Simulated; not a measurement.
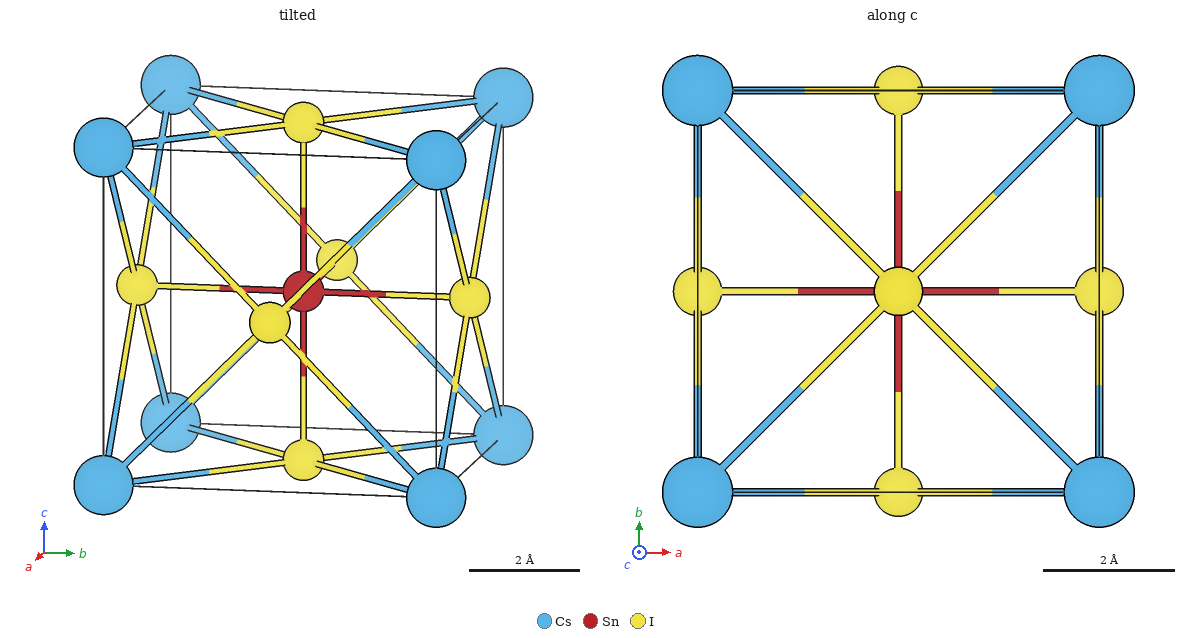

Ball-and-stick drawing of the structure, looking slightly off an axis and along the c axis. The unit cell is outlined; an atom on or near a face, edge or corner is repeated at each equivalent position.

CsSnI$_{3}$, a = 6.179 Å, b = 6.179 Å, c = 6.259 Å, α = 90.00°, β = 90.00°, γ = 90.00°. Strictly the space group is P4/mmm (No. 123, within 0.01 Å). It is a distorted form of a primitive cubic structure, space group Pm-3m (No. 221) within 0.25 Å: cubic perovskite. The structure comes from a structure type filled with these elements by a generator (whether the compound takes this form wasn't checked). The cell was then strained or its atoms displaced on purpose. A calculation with the program used it as input.

This one geometry was computed with an electronic-structure code (DFT, plane waves, PAW) at three levels of theory: r2SCAN, PBE and HSE06. It was relaxed with r2SCAN and then strained.

### How does the band gap change with the level of theory?

PBE: a gap of 0.25 eV, direct; r2SCAN: a gap of 0.36 eV, direct; HSE06: a gap of 0.71 eV, direct.

### Collect the results in a table.

| level | cutoff (eV) | k-mesh of the run's cell | gap (eV) | pressure (GPa) |
| --- | --- | --- | --- | --- |
| r2SCAN | 500 | 4×4×4 | 0.36 | 0.3 |
| PBE | 420 | 4×4×4 | 0.25 | 0.8 |
| HSE06 | 420 | 2×2×2 | 0.71 | 1.8 |

Gaps are taken on the k-mesh, the band path or extra points of each run.

Wall time of the runs with 5 atoms in the input: PBE single point, 7.8 s; r2SCAN single point, 14 s; HSE06 single point, 66 s. They ran on 2 threads (processor not recorded). Launch command: `dft run input.yaml --threads 2 --pin off --max-ram 2211MiB --backend cpu --events-out ev --progress --plain --runs-dir out`. The times give a sense of scale, and aren't a controlled comparison. The program was a development build.
